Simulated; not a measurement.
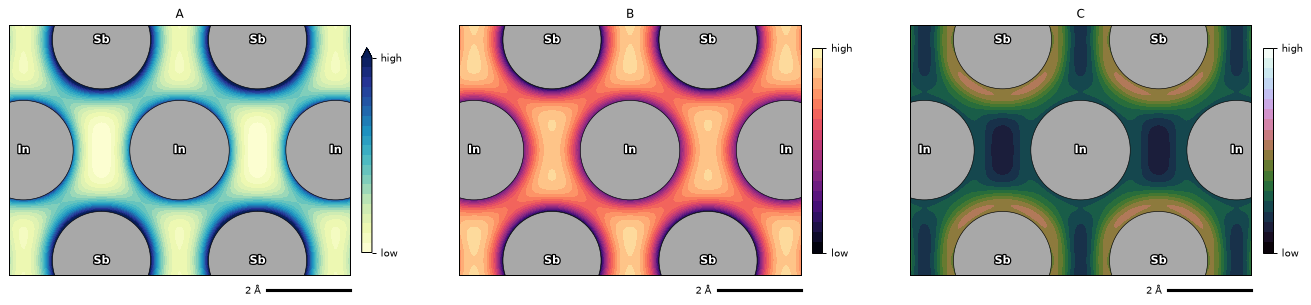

InSb: 3 fields on the (101) plane of the conventional cell, with unlabelled colour scales. Grey discs cover the atomic cores.

Space group Pm-3m; started from the CsCl prototype, which need not be the ambient phase.

Computed with DFT, PBE, plane waves, PAW.

> The panels show electron localisation function, electrostatic potential energy of an electron and valence pseudo-density in some order. Assign them.

Panel A: valence pseudo-density. Panel B: electrostatic potential energy of an electron (low next to the atoms, rising into the space between them). Panel C: electron localisation function. From the grid: In–Sb (3.26 Å): ρ at the midpoint is about 0.17 e/Å³; the ELF is about 0.35 at the midpoint (no localised pair shows between them).

Run time: the PBE single point behind this (2 atoms in its input) took 1 s (wall time) on 4 threads of Arm Neoverse N1. The host was shared with other jobs. The program was a development build.
